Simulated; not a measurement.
**Run report: Mg87Zn21O108, single-point calculation (part 3 of 3)**

The same run, continued: Mg87Zn21O108 (P1, 216 atoms in the cell); DFT, PBE, PAW, plane waves; cutoff 420 eV, 1×1×1 k-mesh, Fermi–Dirac smearing of 0.01 eV. The structure was built on a prototype by a generator; it need not be a known phase.

Output, continued:
```
  atom 187  Mg    -0.00041143     0.00096140    -0.00127773
  atom 188  Mg    -0.00605473     0.01121377     0.00687799
  atom 189  Mg    -0.00005198    -0.00094695    -0.00029921
  atom 190  Mg    -0.01180049     0.00556718    -0.00727937
  atom 191  Mg    -0.00566037    -0.00052871     0.00671052
  atom 192  Mg    -0.00066082    -0.00596588    -0.00596828
  atom 193  Mg    -0.00001361    -0.01017953     0.00085944
  atom 194  Mg     0.00005672     0.00682750    -0.00531929
  atom 195  Mg    -0.01149597    -0.00516149     0.00355110
  atom 196  Zn     0.00451011     0.00248671    -0.00644679
  atom 197  Zn     0.00224084     0.00270797    -0.00048297
  atom 198  Zn    -0.01011494     0.00039754     0.00082240
  atom 199  Zn    -0.00440542     0.00201992    -0.00548254
  atom 200  Zn    -0.00045621     0.00946214     0.01470200
  atom 201  Zn     0.00136007    -0.00781373     0.00315785
  atom 202  Zn    -0.00443712     0.00064973     0.00467392
  atom 203  Zn     0.00799733    -0.00780684    -0.00382970
  atom 204  Zn    -0.00092090     0.00077255     0.00066968
  atom 205  Zn     0.00350088     0.00403679     0.00986661
  atom 206  Zn     0.00129190     0.00075321    -0.00050270
  atom 207  Zn    -0.00148219    -0.00993327    -0.00770651
  atom 208  Zn     0.00772230     0.00068331     0.00030051
  atom 209  Zn     0.00089855    -0.00485594     0.00198805
  atom 210  Zn     0.00246988     0.00753281     0.00290006
  atom 211  Zn     0.00112817    -0.01209549    -0.00291881
  atom 212  Zn    -0.00192503     0.01010825    -0.00460110
  atom 213  Zn    -0.00569825    -0.00385621     0.00053458
  atom 214  Zn     0.00774437     0.00598181    -0.00498701
  atom 215  Zn     0.00507909    -0.00244727    -0.00494630
  atom 216  Zn    -0.00850016     0.00270504    -0.00083560
  max |Σ_I F_I| component: 3.17e-4 eV/Å
--- Band table (eV) ---
  k-point 0: bands = ["-64.0144", "-63.9963", "-63.9952", "-63.9921", "-63.9915", "-63.9914", "-63.9900", "-63.9881", "-63.9851", "-63.9808", ... 891 levels left out ..., "15.3296", "15.4012", "15.4360", "15.4872", "15.5573", "15.6225", "15.6748", "15.7541", "15.7642", "15.7889", "15.8498", "15.8964", "16.0677", "16.2013", "16.2510", "16.3208", "16.4149", "16.4845", "16.5366", "16.5779", "16.7113", "16.7428", "16.7933", "16.8313", "16.8542", "16.8884", "16.9047", "16.9285", "16.9416",
      "16.9589", "16.9906", "17.0176", "17.0510", "17.0641", "17.0853", "17.1196", "17.1378", "17.1666", "17.1903", "17.2084", "17.2382", "17.2660", "17.2891", "17.2953", "17.3183", "17.3588", "17.3751", "17.4149", "17.4502", "17.5556", "17.6299", "17.6985", "17.7663", "17.8363", "17.8827", "17.9352", "17.9733", "17.9799", "17.9875", "17.9894", "18.0211", "18.0750", "18.0919", "18.1228", "18.1499", "18.1602", "18.1883", "18.2115", "18.2448",
      "18.2670", "18.2806", "18.3069", "18.3362", "18.3703", "18.4145", "18.4212", "18.4496", "18.4705", "18.4965", "18.5128", "18.5292", "18.5641", "18.5789", "18.6099", "18.6297", "18.6433", "18.6632", "18.6864", "18.7430", "18.7553", "18.7628", "18.8049", "18.8316", "18.8651", "18.8740", "18.9266", "18.9502", "18.9584", "19.0077", "19.0247", "19.0686", "19.0823", "19.0920", "19.1122", "19.1248", "19.1315", "19.1723", "19.1945", "19.2113",
      "19.2274", "19.2960", "19.3201", "19.3581", "19.3726", "19.4203", "19.4449", "19.4481", "19.4512", "19.4770", "19.4836", "19.5028", "19.5155", "19.5251", "19.5408", "19.5496", "19.5629", "19.5832", "19.5877", "19.6179", "19.6265", "19.6411", "19.6448", "19.6770", "19.6874", "19.6964", "19.7174", "19.7384", "19.7568", "19.7656", "19.7947", "19.8118", "19.8221", "19.8477", "19.8779", "19.9176", "19.9556", "20.0743", "20.1177", "20.1368",
      "20.1807", "20.2196", "20.2313", "20.2420", "20.2768", "20.2914", "20.2991", "20.3088", "20.3227", "20.3396", "20.3457", "20.3661", "20.3774", "20.4072", "20.4260", "20.4296", "20.4496", "20.4597", "20.4737", "20.4873", "20.4965", "20.5084", "20.5176", "20.5343", "20.5407", "20.5469", "20.5703", "20.5764", "20.5809", "20.5885", "20.5968", "20.6067", "20.6151", "20.6184", "20.6261", "20.6289", "20.6317", "20.6469", "20.6486", "20.6546",
      "20.6646", "20.6723", "20.6768", "20.6869", "20.6917", "20.6939", "20.7071", "20.7149", "20.7178", "20.7221", "20.7331"]
--- Löwdin populations: 216 sites ---
  site symbol       q [e]
     0      O      7.3645
     1      O      7.2916
     2      O      7.3403
     3      O      7.3892
     4      O      7.3390
     5      O      7.3150
     6      O      7.3891
     7      O      7.3391
     8      O      7.3896
     9      O      7.3640
    10      O      7.3635
    11      O      7.3884
    12      O      7.3894
    13      O      7.3896
    14      O      7.3634
    15      O      7.3890
    16      O      7.3639
    17      O      7.3638
    18      O      7.3160
    19      O      7.3633
    20      O      7.3392
    21      O      7.3391
    22      O      7.3895
    23      O      7.3404
    24      O      7.3627
    25      O      7.3889
    26      O      7.3390
    27      O      7.3640
    28      O      7.3392
    29      O      7.3406
    30      O      7.3632
    31      O      7.3636
    32      O      7.3629
    33      O      7.3896
    34      O      7.3397
    35      O      7.3408
    36      O      7.3632
    37      O      7.3387
    38      O      7.3408
    39      O      7.3643
    40      O      7.3389
    41      O      7.3643
    42      O      7.3889
    43      O      7.3392
    44      O      7.3896
    45      O      7.3638
    46      O      7.3893
    47      O      7.3899
    48      O      7.3397
    49      O      7.3895
    50      O      7.3397
    51      O      7.3632
    52      O      7.3631
    53      O      7.3396
    54      O      7.3152
    55      O      7.3390
    56      O      7.3636
    57      O      7.3653
    58      O      7.3649
    59      O      7.3393
    60      O      7.3898
    61      O      7.3640
    62      O      7.3887
    63      O      7.3398
    64      O      7.3648
    65      O      7.3893
    66      O      7.3405
    67      O      7.3639
    68      O      7.3639
    69      O      7.3642
    70      O      7.3893
    71      O      7.3887
    72      O      7.3401
    73      O      7.3897
    74      O      7.3404
    75      O      7.3889
    76      O      7.3885
    77      O      7.3388
    78      O      7.3897
    79      O      7.3644
    80      O      7.3393
    81      O      7.2911
    82      O      7.3157
    83      O      7.3629
    84      O      7.3401
    85      O      7.3654
    86      O      7.3901
    87      O      7.3396
    88      O      7.3150
    89      O      7.3891
    90      O      7.3637
    91      O      7.3887
    92      O      7.3892
    93      O      7.3635
    94      O      7.3891
    95      O      7.3646
    96      O      7.3639
    97      O      7.3644
    98      O      7.3896
    99      O      7.3392
   100      O      7.3883
   101      O      7.3393
   102      O      7.3654
   103      O      7.3896
   104      O      7.3155
   105      O      7.3641
   106      O      7.3392
   107      O      7.3391
   108     Mg      8.4661
   109     Mg      8.4677
   110     Mg      8.4662
   111     Mg      8.4654
   112     Mg      8.4655
   113     Mg      8.4661
   114     Mg      8.4665
   115     Mg      8.4645
   116     Mg      8.4653
   117     Mg      8.4670
   118     Mg      8.4652
   119     Mg      8.4653
   120     Mg      8.4656
   121     Mg      8.4660
   122     Mg      8.4664
   123     Mg      8.4640
   124     Mg      8.4653
   125     Mg      8.4645
   126     Mg      8.4656
   127     Mg      8.4658
   128     Mg      8.4636
   129     Mg      8.4646
   130     Mg      8.4650
   131     Mg      8.4648
   132     Mg      8.4639
   133     Mg      8.4642
   134     Mg      8.4650
   135     Mg      8.4638
   136     Mg      8.4660
   137     Mg      8.4642
   138     Mg      8.4650
   139     Mg      8.4652
   140     Mg      8.4642
   141     Mg      8.4660
   142     Mg      8.4648
   143     Mg      8.4641
   144     Mg      8.4660
   145     Mg      8.4653
   146     Mg      8.4646
   147     Mg      8.4638
   148     Mg      8.4648
   149     Mg      8.4648
   150     Mg      8.4634
   151     Mg      8.4629
   152     Mg      8.4662
   153     Mg      8.4660
   154     Mg      8.4654
   155     Mg      8.4653
   156     Mg      8.4657
   157     Mg      8.4658
   158     Mg      8.4646
   159     Mg      8.4651
   160     Mg      8.4652
   161     Mg      8.4659
   162     Mg      8.4659
   163     Mg      8.4651
   164     Mg      8.4659
   165     Mg      8.4661
   166     Mg      8.4661
   167     Mg      8.4634
   168     Mg      8.4643
   169     Mg      8.4653
   170     Mg      8.4649
   171     Mg      8.4663
   172     Mg      8.4652
   173     Mg      8.4653
   174     Mg      8.4656
   175     Mg      8.4645
   176     Mg      8.4653
   177     Mg      8.4658
   178     Mg      8.4648
   179     Mg      8.4654
   180     Mg      8.4658
   181     Mg      8.4653
   182     Mg      8.4651
   183     Mg      8.4641
   184     Mg      8.4643
   185     Mg      8.4656
   186     Mg      8.4658
   187     Mg      8.4641
   188     Mg      8.4660
   189     Mg      8.4653
   190     Mg      8.4642
   191     Mg      8.4649
   192     Mg      8.4662
   193     Mg      8.4656
   194     Mg      8.4657
   195     Zn     10.5996
   196     Zn     10.6000
   197     Zn     10.6002
   198     Zn     10.5995
   199     Zn     10.5955
   200     Zn     10.5981
   201     Zn     10.5978
   202     Zn     10.5961
   203     Zn     10.6004
   204     Zn     10.6005
   205     Zn     10.5989
   206     Zn     10.5974
   207     Zn     10.5976
   208     Zn     10.5980
   209     Zn     10.5981
   210     Zn     10.5983
   211     Zn     10.5989
   212     Zn     10.5996
   213     Zn     10.5987
   214     Zn     10.5995
   215     Zn     10.5991
  spilling = 0.009072 (of n_electrons = 1770.000000)
```

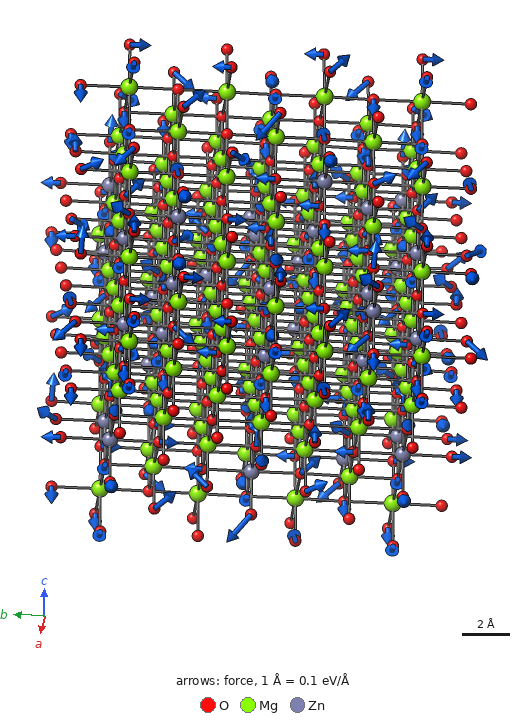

*Forces on the atoms as blue arrows (ball-and-stick view of the cell of the calculation, seen at an oblique angle; bonded neighbours outside the cell are drawn too); the smallest are left out.*

The largest act on O89, O105 (0.16 eV/Å); O82 (0.14 eV/Å); O3, O21, O22, O27, O29, O30 and 11 more (0.13 eV/Å); O24, O39, O41, O51, O54, O75 and 2 more (0.13 eV/Å), among others. Atoms are counted from 1 in the order of the input and aren't labelled in the picture. 

Key numbers:

```tsv
quantity	value
outcome	converged
space group (tolerance 0.01 Å)	P1 (1)
electrons treated	1770
free energy	−298606.9309 eV
Fermi energy	10.517 eV
largest force (length of the vector)	0.164 eV/Å
wall time	7.4 s (CPU time 27 s)
peak memory	3.2 GiB
```

Notes:

The k-point mesh may be coarse for a cell of this size, so the results may not be converged.

Hardware used: one NVIDIA GB300 GPU, with 32 threads of Arm Neoverse V2. The host was shared, and the program was a development build.
